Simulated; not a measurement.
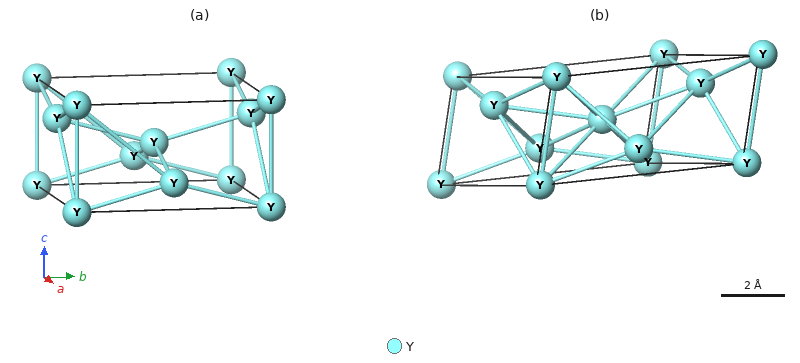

The structure of crystalline Y (a generated structure, set up in I4_1/amd) before (left) and after (right) a relaxation, at one scale.

A ball-and-stick model of the conventional cell (2 times the calculation's cell), seen slightly off an axis. Lengths and directions refer to the drawn axes.

Phase: beta-Sn type.

Level of theory: DFT, PBEsol, plane waves (420 eV) with PAW, scalar-relativistic. Set-up: plane-wave cutoff 420 eV; k-point mesh 10 × 10 × 7; occupations fermi dirac; smearing width 0.1 eV; no spin polarisation; cell and atoms relaxed; force threshold 0.01 eV/Å; at most 60 steps.

Describe what moved and what it gained.

Over 18 accepted moves (20 points after the start) the energy falls by 483 meV per atom. The largest force component goes from 0.00076 to under 0.0001 eV/Å. Pressure: −3.07 GPa at the start and 0.00 GPa at the end. At 2 points the geometry stayed and the basis and grid were re-selected for the new cell (energy shift of 15.1 meV per atom at most each time). The largest moves relative to the cell, 0.26 Å, are those of Y atoms. The volume changes by −9.5 %, with a = b 6.332 → 6.663 Å (+5.2 %), c 3.458 → 3.594 Å (+4.0 %), α 90.0° → 74.4°, β 90.0° → 74.4°, γ 90.0° → 55.7°. Near-neighbour distances that change, for instance: Y–Y 4.800 → 3.594 Å, Y–Y 4.093 → 3.490 Å, Y–Y 3.282 → 3.489 Å, Y–Y 3.458 → 3.594 Å. New near contacts form: Y–Y (4.80 → 3.59 Å). The space group (tolerance 0.01 Å) goes from I4_1/amd (No. 141) to P6_3/mmc (No. 194). The program noted that a PAW file was made for another functional than the run's.

Run time: the PBEsol relaxation behind this (2 atoms in its input) needed 95 s of wall time on 2 threads of Intel Xeon Platinum 8259CL (Skylake/Cascade Lake). The host was shared, so the time is rough. The program was a development build.
